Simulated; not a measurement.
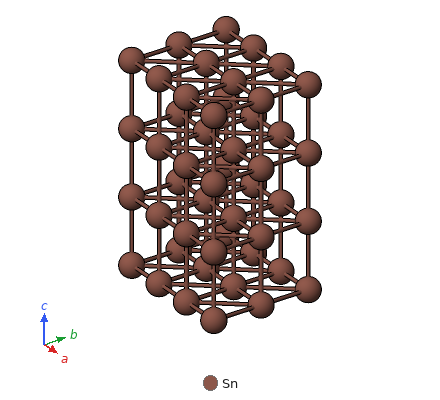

The structure; the drawing may span several cells.

Given this structure, the end point of a relaxation with DFT PBEsol, scalar-relativistic, plane waves, PAW; the starting structure was generated, so it need not be a known form of this composition, written in its standard cell:

```cif
data_structure
_symmetry_space_group_name_H-M 'P6/mmm'
_symmetry_Int_Tables_number 191
_cell_length_a 3.2101
_cell_length_b 3.2101
_cell_length_c 3.0105
_cell_angle_alpha 90.000
_cell_angle_beta 90.000
_cell_angle_gamma 120.000
_cell_volume 26.87
loop_
_atom_site_label
_atom_site_type_symbol
_atom_site_symmetry_multiplicity
_atom_site_Wyckoff_symbol
_atom_site_fract_x
_atom_site_fract_y
_atom_site_fract_z
_atom_site_occupancy
Sn1 Sn 1 a 0.00000 0.00000 0.00000 1
```

**What does the kinematic electron diffraction pattern along [212] look like at 200 kV (B = 0.3 Å²)?**

The spots form a rectangular net whose two shortest vectors correspond to d = 2.04 Å and 1.61 Å, 90.0° apart. They are -1 0 1 and -1 2 0. The pattern has symmetry 2mm. No reflection of this zone is absent.

Strongest reflections with d > 0.80 Å, one of each family (|F|² from tabulated Gaussian fits of the electron scattering factors, times a small damping for the curvature of the Ewald sphere):

```
    hkl  d (Å)  I (strongest = 100)
 1 0 -1  2.042                  100
 1 -2 0  1.605                   62
2 -2 -1  1.262                   36
 2 0 -2  1.021                   21
3 -2 -2  0.862                   12
 2 -4 0  0.803                   10
```

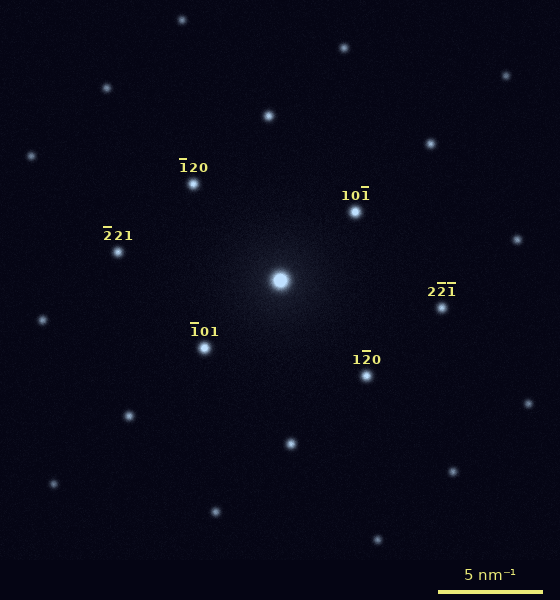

Calculated pattern, seen from the source side with [212] pointing towards the source.

Run time: the PBEsol cell relaxation behind this took 20 s of wall time on one thread (processor not recorded). The program was a development build.
